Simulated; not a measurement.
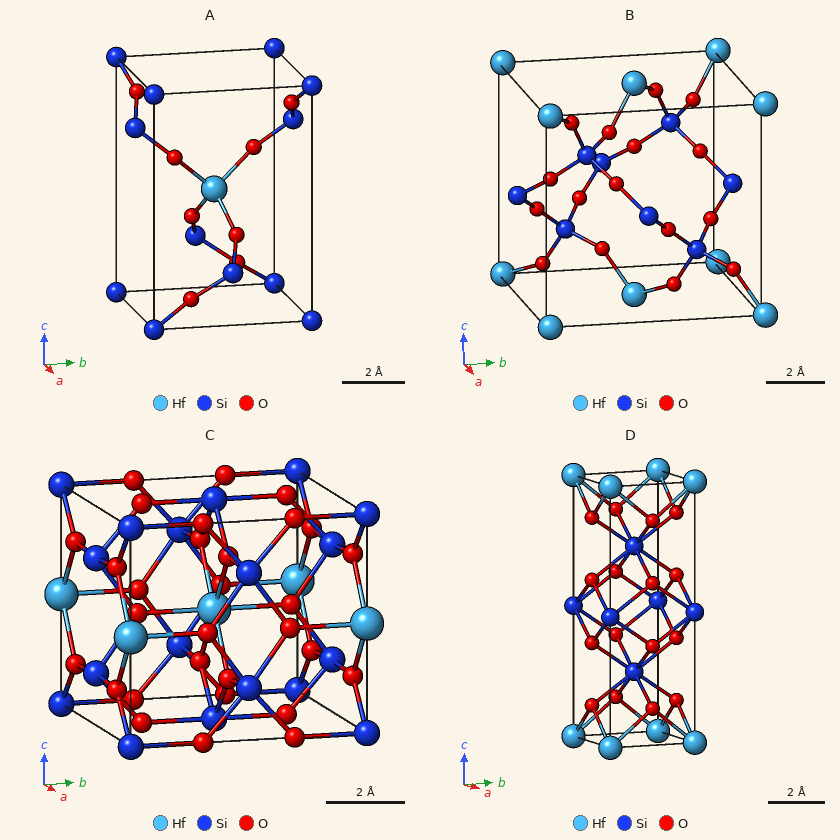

Four structures of HfSi3O8, each relaxed to rest (conventional cells in solid outline, small ones repeated, each panel with its own scale). Method: DFT PBE, scalar-relativistic, plane waves, PAW, without spin polarisation.

Question: Name the structure in each panel.

Answer: A: 12 atoms a cell on a primitive tetragonal lattice, P-4; B: 24 atoms a cell on a base-centred monoclinic lattice, C2; C: 24 atoms a cell on a base-centred orthorhombic lattice, Cmmm; D: 12 atoms a cell on a primitive tetragonal lattice, P4/mmm.

Question: Which of these is lowest in energy, and how far above it do the others lie?

Answer: B, then A (+9 meV/atom), C (+237 meV/atom) and D (+1023 meV/atom), energies at zero smearing.

Question: Collect the results in a table.

Answer:
| panel | structure | E − E(lowest) (meV/atom) | volume (Å³/atom) | gap (eV) |
| --- | --- | --- | --- | --- |
| B | C2 | 0 | 18.3 | 5.11 |
| A | P-4 | 9 | 18.7 | 4.91 |
| C | Cmmm | 237 | 9.2 | 3.36 |
| D | P4/mmm | 1023 | 8.9 | 0.35 |

Some of these may be structure types tried for this composition rather than known phases, and the most stable form need not be among them. Gaps are taken on the k-mesh, the band path or extra points of each run.

Wall times with 12 atoms in the input: PBE cell relaxation (3 runs), 31 s to 2.6 min each; PBE elastic-constant run, 34 min. They ran on one thread of Intel Xeon 6975P-C (Granite Rapids) or Intel Xeon Platinum 8375C (Ice Lake). This isn't a like-for-like benchmark. The hosts were shared, so the times are rough. The program was a development build.
